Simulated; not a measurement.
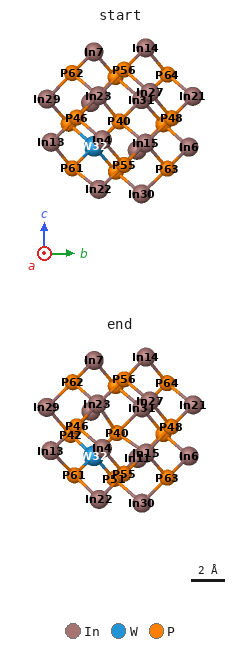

The structure of a defect cell of composition In31WP32 (cell charge +3) before (top) and after (bottom) a relaxation, at one scale.

A ball-and-stick model of the atoms within 5.0 Å of the atom that moves most (axes of the cell of the calculation (origin shifted)), seen from a free direction.

Method: DFT, PBEsol, PAW, plane waves. Set-up: plane-wave cutoff 420 eV; k-point mesh 1 × 1 × 1; mesh shifted by (0.25, 0.25, 0.25); no spin polarisation; atoms relaxed in a fixed cell; force threshold 0.03 eV/Å; at most 80 steps.

**What changed between the two?**

The largest move is that of a P atom, 0.28 Å along [−3 −2 −2]. Largest moves by element: P 0.28 Å, In 0.11 Å, W 0.04 Å. The cell doesn't change. Near-neighbour distances that change, for instance: P–W 2.526 → 2.286 Å, P–W 2.561 → 2.327 Å, In–P 2.513 → 2.725 Å, In–P 2.551 → 2.724 Å. Bond angles that change, for instance: In–P–In 110.5° → 103.3°, P–In–P 112.0° → 105.2°, In–P–W 108.9° → 115.0°. Over 4 geometry steps the energy falls by 2.052 eV per cell of the calculation. The largest force component goes from 2 to 0.022 eV/Å.

Limits of the set-up: the cell is charged, on a uniform background, and energies carry no finite-size correction.

Timing: the PBEsol relaxation behind this (64 atoms in its input) took 4.7 s on one NVIDIA GB200 GPU, with 8 threads of Arm Neoverse V2. Launch command: `dft run in.yaml --threads 8 --pin off --max-ram 118750MiB --runs-dir r --events-out ev --progress --plain --backend cuda --devices 0, --max-vram 170GiB`. The host was shared, so the time is rough. The program was a development build.
